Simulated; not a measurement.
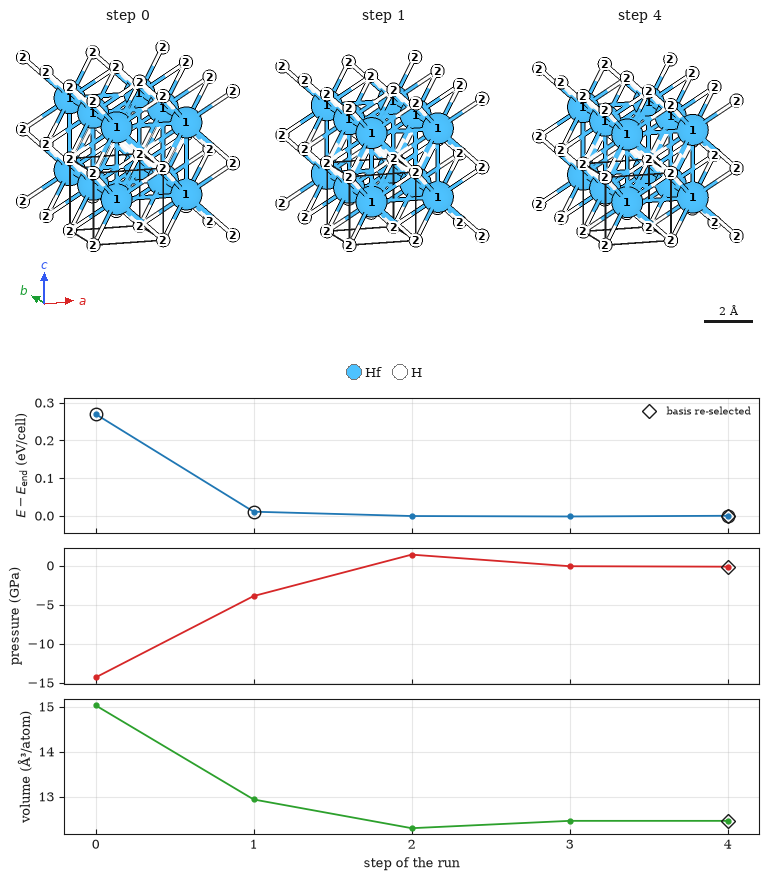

Frames of a relaxation of crystalline HfH (a generated structure, set up in Pm-3m) (coarse preliminary run), marked on the history of the run. Style: ball-and-stick. Shown: the cell of the calculation, repeated 2 × 3 × 2 with one cell outlined, slightly off an axis.

Level of theory: DFT PBE, scalar-relativistic, plane waves, PAW. (plane-wave cutoff 420 eV; k-point mesh 6 × 6 × 6; occupations gaussian; smearing width 0.1 eV; no spin polarisation; cell and atoms relaxed; force threshold 0.04 eV/Å; at most 70 steps)

Q: What happens along the run?

A: The atoms keep their places relative to the cell (all moves are under 0.005 Å). The drawn cell changes as follows: a = b = c 3.109 → 2.921 Å (−6.1 %); the volume changes by −17.1 %. Some distances before and after: Hf1–Hf1 3.109 → 2.921 Å, Hf1–H2 2.693 → 2.530 Å. The space group stays Pm-3m (No. 221). Over 3 accepted moves (4 points after the start) the energy falls by 0.270 eV per cell of the calculation. All forces vanish by symmetry, so only the cell relaxes. Pressure: −14.32 GPa at the start and −0.14 GPa at the end. The SCF was repeated once at an unchanged geometry on a basis and grid sized afresh for the cell, which shifted the energy by 1.8 meV per cell of the calculation at most. The run took 4.5 s on 1 thread of Arm Neoverse V1, with other jobs on the host, peak memory 0.28 GiB. Energy changes below include the shifts from bases selected anew. From step 0 to 1: volume −13.9 %, energy −0.259 eV per cell of the calculation. From step 1 to 4: volume −3.7 %, energy −10.9 meV per cell of the calculation.

```
step  E − E(0), meV/atom  pressure, GPa  volume, Å³/atom                      note
   0                0.00         -14.32           15.028                          
   1             -129.52          -3.90           12.936                          
   2             -135.28           1.41           12.297                          
   3             -135.86          -0.08           12.460                          
   4             -134.95          -0.14           12.460  same geometry, new basis
```
